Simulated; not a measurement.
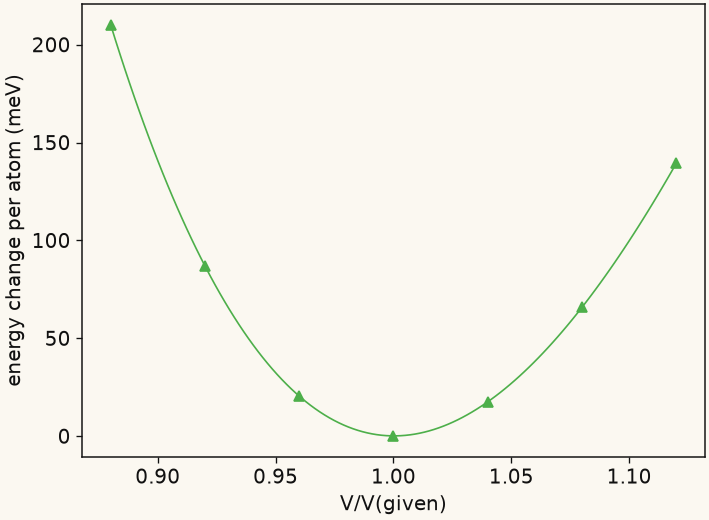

The figure shows the energy change per atom against V/V(given).

How it was computed, with an electronic-structure code: plane-wave DFT, scalar-relativistic PAW made under PBE with cores redone for the functional, no dispersion; the given relaxed cell is scaled uniformly, energy at zero smearing counts from the unscaled cell, pressure at the given Fermi-Dirac smearing is positive in compression. Level: revPBE, no spin polarisation.

### For which of these solids was it computed?
A. Tl, Im-3m (No. 229), 33.1 Å³/atom
B. Mo, Fm-3m (No. 225), 16.2 Å³/atom
C. Fe, Fm-3m (No. 225), 10.4 Å³/atom

B, Mo: energy change per atom from 0 meV to 210 meV, V0 16.2 Å³/atom, B0 232 GPa. The others give: Tl, energy change per atom from 0.00 meV to 40.08 meV, V0 33 Å³/atom, B0 21.3 GPa; Fe, energy change per atom from 0 meV to 157 meV, V0 10.41 Å³/atom, B0 272 GPa.

For Fe, limits of the calculation: held non-magnetic: a magnetic state may lie lower.

Run times: 21 timed runs behind this (revPBE equation of state) needed 0.63 to 1.3 s of wall time each (median 0.8 s), on 2 threads (processor not recorded). The program was a development build.
